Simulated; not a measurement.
## Electronic structure of Se in real space

Input

```
crystal:
  lattice:
    - [0.0, 3.1119861359, 3.1119861359]
    - [3.1119861359, 0.0, 3.1119861359]
    - [3.1119861359, 3.1119861359, 0.0]
  atoms:
    - { symbol: Se, position: [0.125, 0.125, 0.125] }
    - { symbol: Se, position: [0.875, 0.875, 0.875] }
hamiltonian:
  xc: pbesol
  pseudopotentials:
    kind: paw
    paw:
      Se: "pseudopotentials/Se.paw"
basis:
  ecutwfc: 420
  fft_grid_basis: typed
kpoints:
  mp_grid: { grid: [10, 10, 10], shift: [0, 0, 0] }
magnetization:
  spin_polarized: false
scf:
  occupations: { method: fermi_dirac, width: 0.1 }
  lower_state_search: "off"
output:
  stress: true
  write_density: true
  write_potential: true
  elf: true
  volumetric_format: npy
```

Below, planes, directions and counts refer to the conventional cell (a = 6.22 Å, b = 6.22 Å, c = 6.22 Å, α = 90.00°, β = 90.00°, γ = 90.00°).

Space group Fd-3m; set up as Se, diamond; a generated structure, not necessarily the stable one; a base cell at its own volume.

The calculation used DFT, PBEsol, plane waves (420 eV) with PAW, scalar-relativistic.

Core electrons are frozen (PAW), and the valence fields are smoothed inside the atomic spheres.

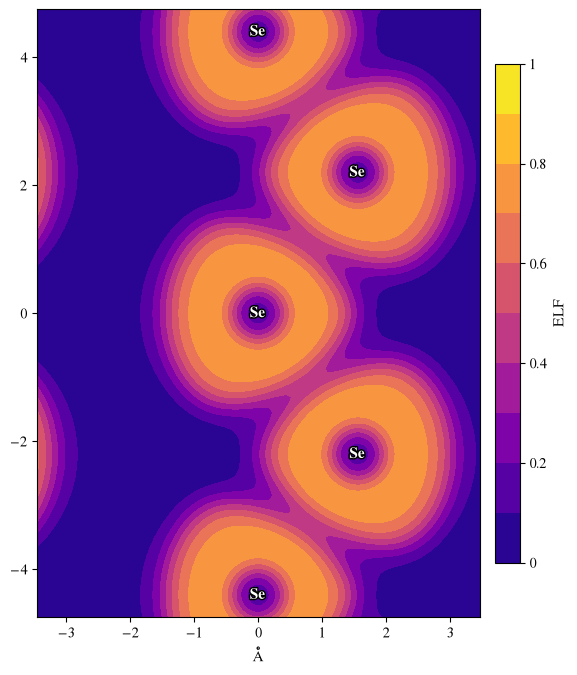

Figure 1. ELF on the (110) plane of the conventional cell.

**Read the bonding off the picture.**

- The plane passes through Se nuclei.
- Se–Se (2.70 Å): the ELF is about 0.45 at the midpoint.

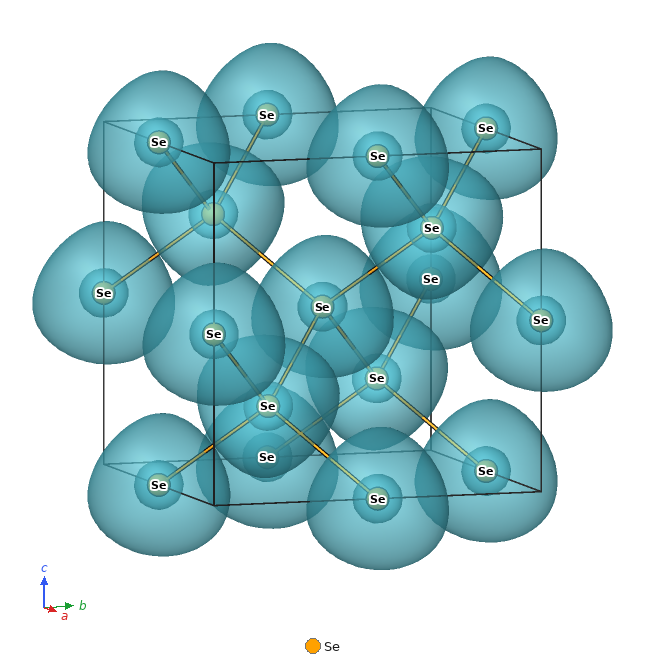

Figure 2. Isosurface of the electron localisation function at 0.55 (cyan), seen slightly off an axis. Core shells and regions of very low density are left out. Sticks mark near contacts.

**Identify the bonds, lone pairs and shells in this picture.**

The ELF exceeds this value in eight regions wrapped around Se (the valence shell of each), counted in one cell of 8 atoms. Regions shared between cells count once.

**Does the calculation make it a metal, or give it a gap?**

It is metallic or semimetallic at this level of theory: no gap opens.

Time and hardware: the PBEsol equation of state behind this (2 atoms in its input) took 2.1 s of wall time on 2 threads of Arm Neoverse V1. The host was shared, so the time is rough. The program was a development build.
